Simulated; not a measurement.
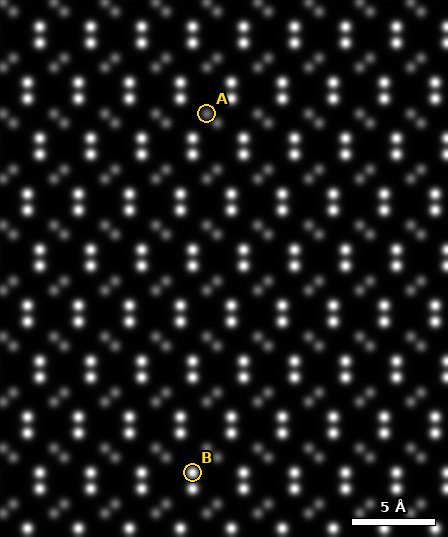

HAADF-like image of TiAl (Pnma, No. 62) along [011]. Simulated incoherent Z contrast: every atom adds Z^1.6 spread by a probe of 0.55 Å full width; channelling and multiple scattering are left out. The probe carries 15 % of its weight in a tail 2.5 times as wide. Atomic positions: coordinates from a relaxation with DFT PBE, scalar-relativistic, plane waves, PAW; the starting structure was generated, so it need not be a known form of this composition.

```yaml
crystal:
  lattice:
    - [6.79906, 0.00000, 0.00000]
    - [0.00000, 3.84272, 0.00000]
    - [0.00000, 0.00000, 5.28691]
  atoms:
    - { symbol: Ti, position: [0.17747, 0.25000, 0.12956] }
    - { symbol: Ti, position: [0.82253, 0.75000, 0.87044] }
    - { symbol: Ti, position: [0.32253, 0.75000, 0.62956] }
    - { symbol: Ti, position: [0.67747, 0.25000, 0.37044] }
    - { symbol: Al, position: [0.04203, 0.25000, 0.64915] }
    - { symbol: Al, position: [0.95797, 0.75000, 0.35085] }
    - { symbol: Al, position: [0.45797, 0.75000, 0.14915] }
    - { symbol: Al, position: [0.54203, 0.25000, 0.85085] }
```

Q: Name the elements in each circled column.

A: Al (1 Al per 6.54 Å along the beam; about 45 % of the brightest peak). B: Ti (1 Ti per 6.54 Å along the beam; the brightest kind). Brightness is counted from the darkest point of the image.

Run time: the PBE cell relaxation behind this (8 atoms in its input) took 89 s of wall time on one thread (processor not recorded). The program was a development build.
